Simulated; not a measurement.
# ZrO2: single-point calculation

- system: ZrO2 (Fm-3m, 3 atoms in the cell)
- method: DFT, r2SCAN, plane waves, PAW, no spin polarisation

The structure was built on a prototype by a generator. The geometry comes from this level: r2SCAN. It belongs to a series of runs on one base structure; here: volume -3%. Figures and captions count atoms from 1; the log counts them from 0 in places.

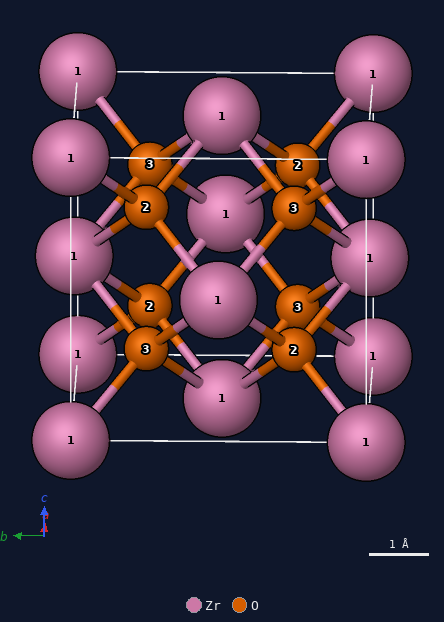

Fig. 1: The structure (ball-and-stick view of the cell 4 times as large as that of the calculation, set on its symmetry axes, seen at an oblique angle; atoms are numbered from 1 in the order of the input).

Summary

| quantity | value |
| --- | --- |
| outcome | converged |
| space group (tolerance 0.01 Å) | Fm-3m (225) |
| electrons treated | 24 |
| free energy | −5338.0344 eV |
| Fermi energy | 12.344 eV |
| gap on the k-point mesh | 3.98 eV |
| pressure | 8.32 GPa |
| largest force (length of the vector) | under 0.001 eV/Å |
| hardware | 2 threads of Arm Neoverse V1, 24 GiB of memory available, shared host |
| wall time | 1.6 s (CPU time 2.9 s) |
| peak memory | 0.37 GiB |

Remarks

The cell is under a pressure of 8.3 GPa at this level, so it is not at its volume of zero pressure.

Input file
```yaml
crystal:
  lattice:
    - [0.0, 2.5190076529, 2.5190076529]
    - [2.5190076529, 0.0, 2.5190076529]
    - [2.5190076529, 2.5190076529, 0.0]
  atoms:
    - { symbol: Zr, position: [0.0, 0.0, 0.0] }
    - { symbol: O, position: [0.25, 0.25, 0.25] }
    - { symbol: O, position: [0.75, 0.75, 0.75] }
kpoints:
  mp_grid: { grid: [8, 8, 8] }
hamiltonian:
  xc: r2scan
scf:
  occupations: { method: fixed }
  n_extra_bands: 4
output:
  forces: true
  stress: true
  eigenvalues: true
```

Launched with:
```bash
dft run input.yaml --threads 2 --pin off --max-ram 3686MiB --backend cpu --events-out ev --progress --plain --runs-dir out
```

Log
```
scf.n_extra_bands = 4 over 12 filled bands (N_el = 24.0): the run solves 16 bands
Engine: dft, aarch64-unknown-linux-gnu
Pseudopotentials: kind: paw
Pseudopotential: Zr, paw, valence charge 12, recommended cutoff 500 eV (meta_gga), Zr.paw
Pseudopotential: O, paw, valence charge 6, recommended cutoff 500 eV (meta_gga), O.paw
Functional definition: r2SCAN
  parameter k0 = 0.174
  parameter k1 = 0.065
  parameter a1 = 4.9479
  exchange = r2scan_x(k0 = k0, k1 = k1, a1 = a1)
  correlation = r2scan_c
Crystal: 3 atoms, lattice volume = 31.968 Å³
Basis set: ecut = 500 eV, 869 PW (Γ), exchange–correlation on 108×108×108 points (64 copies of the dense FFT grid, shifted against one another)
Bands: 16, of which v1, the nominal top of the filled ones, is band 12 counted from 1 (11 counted from 0)
Symmetry: 48 space group operations
Space group: Fm-3m (ITA 225), of the structure as read, at distance tolerance 3.2e-5 Å
k-points: 29 of 512
Non-local potential: Zr, projectors of the file, l = 0: 3, l = 1: 2, l = 2: 2, l = 3: 2
Non-local potential: O, projectors of the file, l = 0: 2, l = 1: 2, l = 2: 1
PAW form: soft (Blöchl's): semilocal exchange-correlation on the pseudo side does not see the compensation charge
PAW frozen core: Zr, regenerated for the run's functional (the file was generated under x = pbe(κ = 0.804, μ = 0.2195149727645171), c = pbe(β = 0.06672455060314922))
PAW frozen core: O, regenerated for the run's functional (the file was generated under x = pbe(κ = 0.804, μ = 0.2195149727645171), c = pbe(β = 0.06672455060314922))
PAW one-centre angular grid: Zr, 590 points (default); XC on 160 Gauss nodes
PAW one-centre angular grid: O, 302 points (default); XC on 160 Gauss nodes
Initial density: superposition of atomic densities (neutral atoms: chi_scale 0, normalization atom), corrected by the library's trained network
Initial wavefunctions: pseudopotential atomic-orbital guess
Functional: x = r2scan, c = r2scan; τ floored in thin density (d = 2e-4 eV/Å³)
SCF iter   1: F=—  HF=-5337.961465 eV  |F-HF|=—  |Δ(HF+E_count)|=         —  Δρ=1.62e-2  dr2=1.01e-1  dr2_τ=2.07e-1  ethr=1.77e-3  ⟨swp⟩=4.0  Hψ=2108  notcnv=0  defer=56
preconditioner: auto → none  [insulator: Δε(μ)=4.316 eV  Ē_g=18.616 eV  n_scr=14 (ndim 8)  ℏωp=30.8 eV  f_vac=0.021  ε∞_Penn≈3.7]
SCF iter   2: F=—  HF=-5338.039187 eV  |F-HF|=—  |Δ(HF+E_count)|=   7.77e-2  Δρ=1.14e-2  dr2=2.22e-2  dr2_τ=9.02e-3  ethr=4.20e-4  ⟨swp⟩=2.0  Hψ=982  notcnv=0  defer=58
SCF iter   3: F=—  HF=-5338.034104 eV  |F-HF|=—  |Δ(HF+E_count)|=   5.08e-3  Δρ=3.33e-3  dr2=1.50e-3  dr2_τ=2.21e-4  ethr=9.26e-5  ⟨swp⟩=2.0  Hψ=724  notcnv=0  defer=58
SCF iter   4: F=—  HF=-5338.034393 eV  |F-HF|=—  |Δ(HF+E_count)|=   2.89e-4  Δρ=7.72e-4  dr2=7.06e-5  dr2_τ=1.93e-5  ethr=6.26e-6  ⟨swp⟩=2.3  Hψ=730  notcnv=0  defer=58
SCF iter   5: F=—  HF=-5338.034403 eV  |F-HF|=—  |Δ(HF+E_count)|=   1.05e-5  Δρ=9.34e-5  dr2=6.71e-7  dr2_τ=2.25e-7  ethr=2.94e-7  ⟨swp⟩=2.3  Hψ=698  notcnv=0  defer=3
SCF iter   6: F=-5338.034404 eV  HF=-5338.034405 eV  |F-HF|=1.40e-8  |Δ(HF+E_count)|=   1.08e-6  Δρ=1.05e-5  dr2=2.50e-8  dr2_τ=5.59e-9  ethr=4.17e-10  ⟨swp⟩=7.2  Hψ=2478  notcnv=0
SCF 1 converged in 6 iterations: F = -5338.034404 eV  dr2 = 2.50e-8
  greatest PAW one-centre occupation: 0.990 electrons in one spin orbital (limit 2), on the Zr atom at site 0 (counted from 0), in its partial waves of l = 1
```

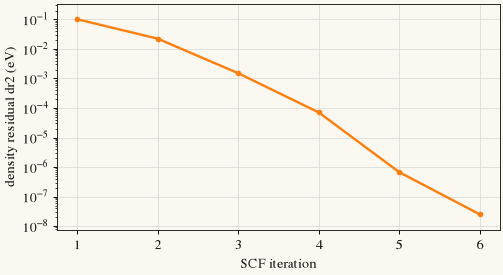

Fig. 2: Convergence of the self-consistent field: density residual dr2 against the SCF iteration. The residual falls at every step.

```
SCF converged after 6 iterations
Free energy (F): -5338.034404 eV
Harris-Foulkes:  -5338.034405 eV  (|F-HF|=1.40e-8)
Internal energy: -5338.034404 eV  (E = F + TS)
E sigma→0 (E₀):  -5338.034404 eV
Fermi energy:    12.343893 eV
--- Per-component energies (eV) ---
  E_band       = -68.477845
  E_kinetic    = 692.398676
  E_local      = -1116.177650  (includes V_loc(G=0)·N_el)
  E_nonlocal   = 169.414460
  E_hartree    = 370.328455
  E_xc         = -306.495447
  E_vxc        = -427.493676  (∫ρ·V_xc dr)
  E_paw        = -3289.807040  (= ΣΔE_a)
  E_vpaw       = -153.073546  (= ΣTr[D̂ρ^β])
  E_aug_tail   = 0.002124  (compensation charges beyond the density's cutoff)
  E_vtau       = 25.794290  (kinetic-family band-sum trace: ∫τ·v_τ [+ j·A + Jᵃ·Aᵃ] dr)
  E_ewald      = -1857.469359
  E_core_change = -0.228623  (= ΣΔE_core)
  E_smearing   = -0.000000  (= −TS)
  E_closure    = 0.000000  (closes the sum)
  Σ components = -5338.034404   (vs F -5338.034404, Δ=0.00e0)
--- Forces (eV/Å), atoms counted from 1 ---
  atom   1  Zr    -0.00000000     0.00000000    -0.00000000
  atom   2  O      0.00000000    -0.00000000    -0.00000000
  atom   3  O      0.00000000     0.00000000    -0.00000000
  max |Σ_I F_I| component: 8.10e-18 eV/Å
--- Stress (GPa, compression-positive) ---
        8.324622       0.000000       0.000000
        0.000000       8.324622      -0.000000
       -0.000000       0.000000       8.324622
  P = ⅓ Tr σ = 8.3246 GPa (83.246 kbar)
--- Band table (eV; the first three rows and the last of 29) ---
  k-point 0: bands = ["-37.0823", "-14.1755", "-14.1755", "-14.1755", "-6.9999", "-4.3607", "6.8442", "6.8442", "6.8442", "11.7840", "11.7840", "11.7840", "16.3245", "16.3245", "19.7682", "22.7028"]
  k-point 1: bands = ["-37.0739", "-14.3152", "-14.1874", "-14.1874", "-6.7539", "-4.5240", "7.0038", "7.0038", "7.2900", "11.4185", "11.5082", "11.5082", "16.6121", "16.6121", "20.2182", "22.1493"]
  k-point 2: bands = ["-37.0535", "-14.6245", "-14.2162", "-14.2162", "-6.2474", "-4.7974", "7.3960", "7.3960", "8.3369", "10.6807", "11.0114", "11.0114", "17.0327", "17.0327", "19.9184", "21.9894"]
  k-point 28: bands = ["-37.0053", "-14.7518", "-14.7518", "-14.3811", "-5.1259", "-5.1259", "7.4258", "7.5148", "9.8717", "9.8717", "10.9267", "12.1218", "17.4044", "17.6139", "19.4587", "19.4587"]
```
